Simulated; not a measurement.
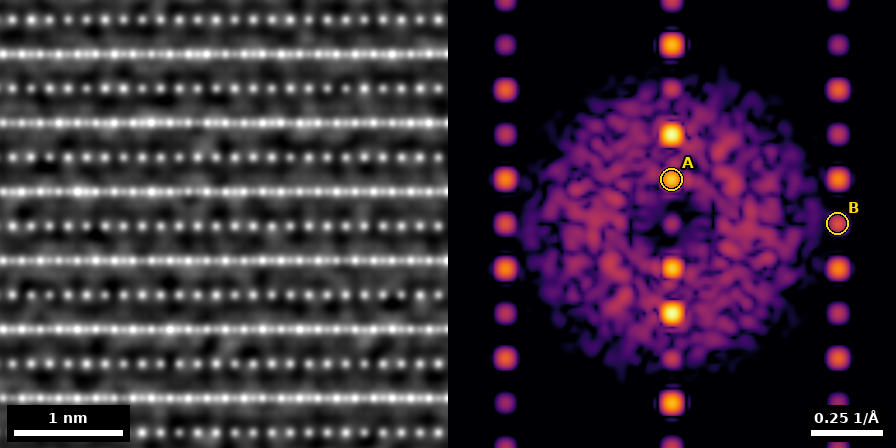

Integrated-DPC-like image of a crystal. Simulated as the projected potential of neutral atoms (B = 0.8 Å²) blurred by a 0.50 Å probe, the thin-sample limit of integrated differential phase contrast. The speckle of an amorphous layer was added.

The right panel is the modulus of the image's Fourier transform on a logarithmic scale.

Question: Which lattice spacings do the marked spots stand for, and what angle do A and B enclose?

Answer: A: 6.3 Å, B: 1.7 Å; A and B enclose about 90°.

The crystal is K2MgH4 (P4/mmm, No. 123) along [201]; the spots are (0 -1 0) and (-1 0 2). Structure: the geometry relaxed with the program, DFT r2SCAN, scalar-relativistic, plane waves, PAW; the starting structure was generated, so it need not be a known form of this composition.

Run time: the r2SCAN cell relaxation behind this (7 atoms in its input) took 79 s of wall time on one thread of AMD EPYC (Zen 3), with a peak memory of 0.72 GiB. The host was shared, and the program was a development build.
